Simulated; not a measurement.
**C: 5 runs along one coordinate**

System: C (P6₃/mmc, 4 atoms in the cell).
Method: DFT, BLYP, plane waves (420 eV) with PAW, scalar-relativistic, no spin polarisation.

The 5 runs differ only in the geometry, by an even scaling of the cell at fixed fractional positions.

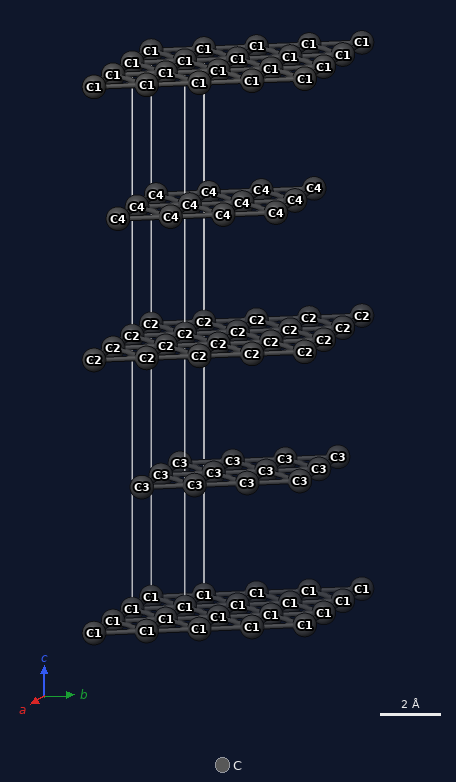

Figure 1. The structure of run 3 (ball-and-stick view of the cell of the calculation, repeated 3 × 4 × 1, seen slightly off an axis; atoms are numbered from 1 in the order of the input).

**Input of run 3**
```yaml
crystal:
  lattice:
    - [1.8037670933, 0.0, 0.0]
    - [-0.9018835467, 1.5621081254, 0.0]
    - [0.0, 0.0, 19.0444308551]
  atoms:
    - { symbol: C, position: [0.0, 1.0, 1.0] }
    - { symbol: C, position: [0.0, 1.0, 0.5] }
    - { symbol: C, position: [0.3333333333, 0.6666666667, 0.25] }
    - { symbol: C, position: [0.6666666667, 0.3333333333, 0.75] }
hamiltonian:
  xc: blyp
  pseudopotentials:
    kind: paw
    paw:
      C: "pseudopotentials/C.paw"
basis:
  ecutwfc: 420
  fft_grid_basis: typed
kpoints:
  mp_grid: { grid: [22, 22, 2], shift: [0, 0, 0] }
magnetization:
  spin_polarized: false
scf:
  occupations: { method: fermi_dirac, width: 0.1 }
  lower_state_search: "off"
output:
  stress: true
```

Run 4 differs from it as follows:
```diff
-    - [1.8037670933, 0.0, 0.0]
-    - [-0.9018835467, 1.5621081254, 0.0]
-    - [0.0, 0.0, 19.0444308551]
+    - [1.8506390058, 0.0, 0.0]
+    - [-0.9253195029, 1.6027003923, 0.0]
+    - [0.0, 0.0, 19.5393112082]
```

**Results, with one run withheld**

| run | volume per atom (Å³) | free energy per atom, from the lowest run given (meV) | pressure (GPa) |
| --- | --- | --- | --- |
| 1 | 12.342 | 4.71 | 2.61 |
| 2 | 12.879 | 0.00 | 0.52 |
| 3 | 13.415 | 0.30 | −0.67 |
| 4 | 14.488 | ? | ? |
| 5 | 15.025 | 25.41 | −4.10 |

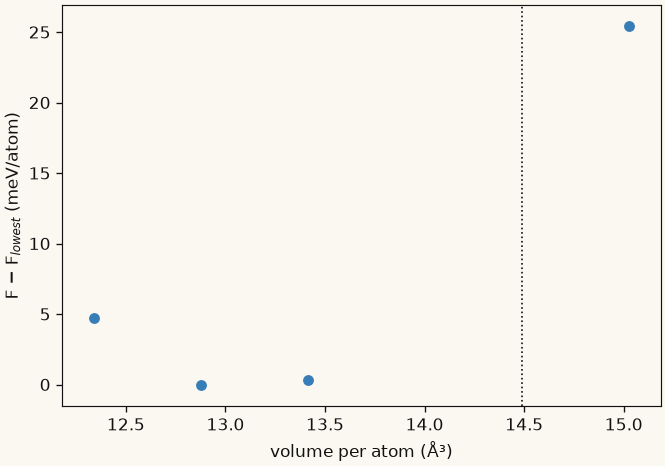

Figure 2. Free energy per atom of the runs given; the dotted line marks run 4.

What should run 4 give?

A quadratic polynomial in V^(−2/3) (the Birch–Murnaghan form), fitted to the 4 runs given, misses them by at most 0.14 meV per atom. With x = V^(−2/3) − 0.17765 Å⁻², it reads F = 0.10221 − 502.92 x + 1.0301e+05 x² (meV per atom). At run 4 it gives 13.89 meV per atom, and the run itself gives 13.07. The slope of the fit gives a pressure −dF/dV of −3.02 GPa there, and the run prints −3.22 GPa. The two needn't agree exactly: the fit is approximate, and the printed stress carries an error of its own. The fit has its minimum at 13.085 Å³ per atom, where V d²F/dV² gives 36.4 GPa. Cell shape and fractional positions are held, so this is the stiffness under even scaling; the relaxed bulk modulus wasn't computed.

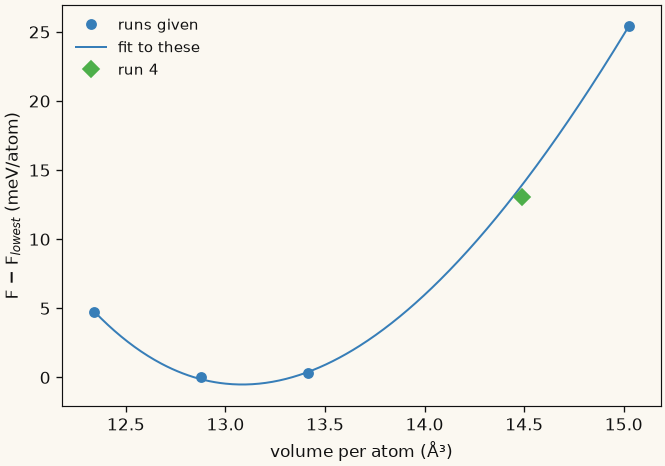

Figure 3. The fit and the withheld run.

**Output, shortened to warnings, some set-up lines, iterations and results (run 4)**
```
Basis set: ecut = 420 eV, 1115 PW (Γ), exchange–correlation on 30×30×270 points (8 copies of the dense FFT grid, shifted against one another)
Symmetry: 24 space group operations
k-points: 104 of 968
Initial density: superposition of atomic densities (neutral atoms: chi_scale 0, normalization atom), corrected by the library's trained network
[...]
SCF iter   1: F=—  HF=-990.561148 eV  |F-HF|=—  |Δ(HF+E_count)|=         —  Δρ=1.05e-2  dr2=4.48e-2  ethr=1.77e-3  ⟨swp⟩=5.0  Hψ=15445  notcnv=0
SCF iter   2: F=—  HF=-990.542120 eV  |F-HF|=—  |Δ(HF+E_count)|=   1.90e-2  Δρ=1.60e-3  dr2=6.56e-4  ethr=2.80e-4  ⟨swp⟩=2.5  Hψ=3768  notcnv=0  defer=162
SCF iter   3: F=—  HF=-990.543114 eV  |F-HF|=—  |Δ(HF+E_count)|=   9.94e-4  Δρ=2.09e-4  dr2=3.10e-5  ethr=4.10e-6  ⟨swp⟩=2.2  Hψ=2399  notcnv=0  defer=162
SCF iter   4: F=—  HF=-990.543125 eV  |F-HF|=—  |Δ(HF+E_count)|=   1.10e-5  Δρ=9.13e-6  dr2=1.82e-8  ethr=1.94e-7  ⟨swp⟩=2.6  Hψ=2418  notcnv=0  defer=162
SCF iter   5: F=-990.543125 eV  HF=-990.543125 eV  |F-HF|=5.52e-10  |Δ(HF+E_count)|=   1.19e-7  Δρ=1.26e-6  dr2=6.29e-10  ethr=1.14e-10  ⟨swp⟩=2.2  Hψ=2448  notcnv=0  …
SCF iter   6: F=-990.543125 eV  HF=-990.543125 eV  |F-HF|=8.20e-11  |Δ(HF+E_count)|=  6.87e-10  Δρ=1.36e-7  dr2=6.70e-12  ethr=3.93e-12  ⟨swp⟩=1.0  Hψ=4508  notcnv=0
SCF 1 converged in 6 iterations: F = -990.543125 eV  dr2 = 6.70e-12
SCF converged after 6 iterations
Free energy (F): -990.543125 eV
Harris-Foulkes:  -990.543125 eV  (|F-HF|=8.20e-11)
Internal energy: -990.477124 eV  (E = F + TS)
E sigma→0 (E₀):  -990.510124 eV
Entropy (-TS):   -0.066001 eV (-16.500 meV/atom)
Fermi energy:    2.793409 eV
--- Per-component energies (eV) ---
  E_band       = -74.601098
  E_kinetic    = 322.351727
  E_local      = -920.414481  (includes V_loc(G=0)·N_el)
  E_nonlocal   = 114.877377
  E_hartree    = 325.266929
  E_xc         = -180.228897
  E_vxc        = -221.724462  (∫ρ·V_xc dr)
  E_paw        = -397.945108  (= ΣΔE_a)
  E_vpaw       = -20.225119  (= ΣTr[D̂ρ^β])
  E_aug_tail   = 0.000013  (compensation charges beyond the density's cutoff)
  E_ewald      = -254.391300
  E_core_change = 0.006618  (= ΣΔE_core)
  E_smearing   = -0.066001  (= −TS)
  E_closure    = 0.000000  (closes the sum)
  Σ components = -990.543125   (vs F -990.543125, Δ=0.00e0)
--- Stress (GPa, compression-positive) ---
       -4.917082       0.000000       0.000000
       -0.000000      -4.917082       0.000000
        0.000000       0.000000       0.181875
  P = ⅓ Tr σ = -3.2174 GPa (-32.174 kbar)
```

Cost: 5 timed runs behind this (BLYP equation of state; inputs of 4 atoms) needed 2.2 to 2.6 s of wall time each (median 2.3 s), on 2 threads of Arm Neoverse V1. The hosts were shared, and the program was a development build.
